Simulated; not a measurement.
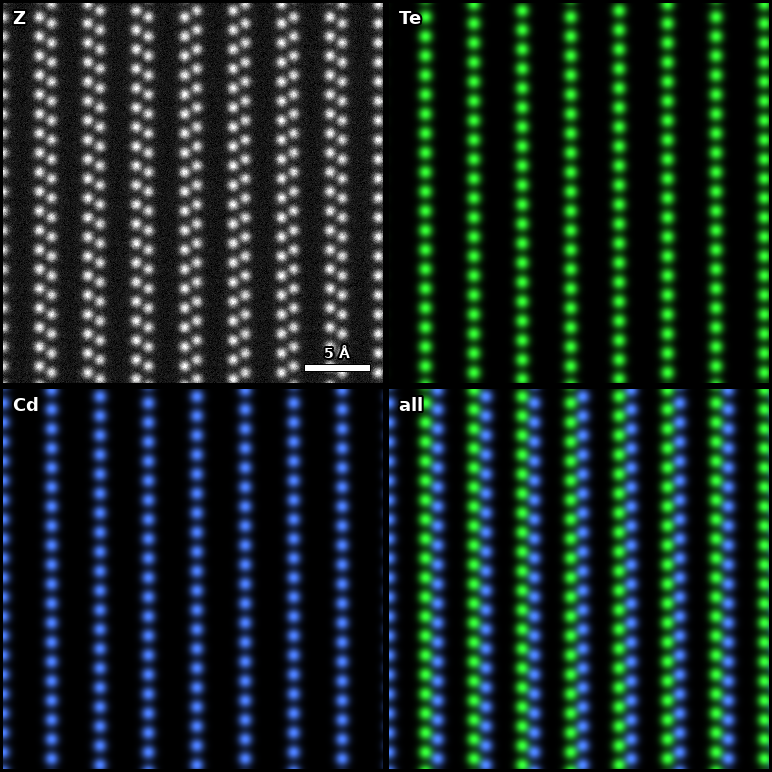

A crystal along [310]. Panel Z: The image is simulated as a sum over atoms of Z^1.6, blurred by a 0.57 Å probe (no channelling). The probe carries 15 % of its weight in a tail 2.5 times as wide. The display is stretched by a gamma of 0.65; percentages refer to the linear signal. Shot noise was added. The other panels are simulated element maps (the number of atoms of one element along the beam, blurred by 0.9 Å; each on its own scale, no channelling); the last overlays them.

Q: Describe the distribution of the elements over the columns.

A: The projected cell (1.53 × 22.94 Å, 90°) holds 12 columns: 6 of Cd and 6 of Te. No column is shared by two of the mapped elements.

The crystal is CdTe (P6_3mc, No. 186). Structure used: coordinates from a relaxation with the program, DFT PBE, scalar-relativistic, plane waves, PAW; the starting structure was generated, so it need not be a known form of this composition.

The PBE cell relaxation behind this (12 atoms in its input) needed 6.2 min on one thread of Arm Neoverse V1, with a peak memory of 0.98 GiB. The host was shared with other jobs. The program was a development build.
